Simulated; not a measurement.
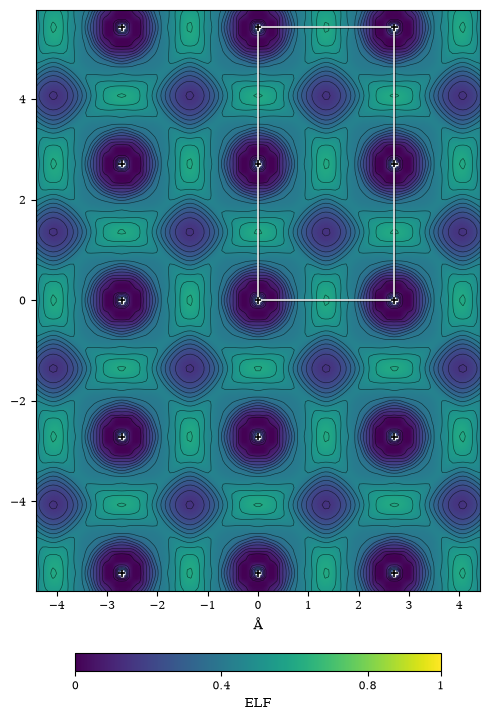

The electron localisation function on a plane through atoms (crosses mark nuclei in the plane).

The calculation used an electronic-structure code, DFT, PBE, PAW with the program's default frozen-core files, scalar-relativistic.

Candidates:
A. CaO, a = 5.24 Å, b = 5.24 Å, c = 5.24 Å, α = 90.00°, β = 90.00°, γ = 90.00°. Space group F-43m; a generated structure, not necessarily the stable one.
B. Ge, a = 3.80 Å, b = 3.87 Å, c = 2.71 Å, α = 90.00°, β = 90.00°, γ = 90.00°. Space group Cmmm; changed on purpose from its base cell (xy shear strain of -2 %, PAW files).
C. MnN, a = 4.11 Å, b = 4.11 Å, c = 4.11 Å, α = 90.00°, β = 90.00°, γ = 90.00°. Space group Fm-3m; spin-polarised.

**Which system is this?**

Candidate B: Ge on the (110) plane of the conventional cell, which holds Ge. Ge–Ge (2.71 Å): the ELF peaks at about 0.60 between the atoms.

Timing: 3 timed runs behind this took 2.9 to 19 s of wall time each, on one thread (processor not recorded). Launch command of the longest: `dft run input.yaml --threads 1 --pin off --max-ram 2048MiB --backend cpu --events-out ev --progress --plain --runs-dir out`. The program was a development build.
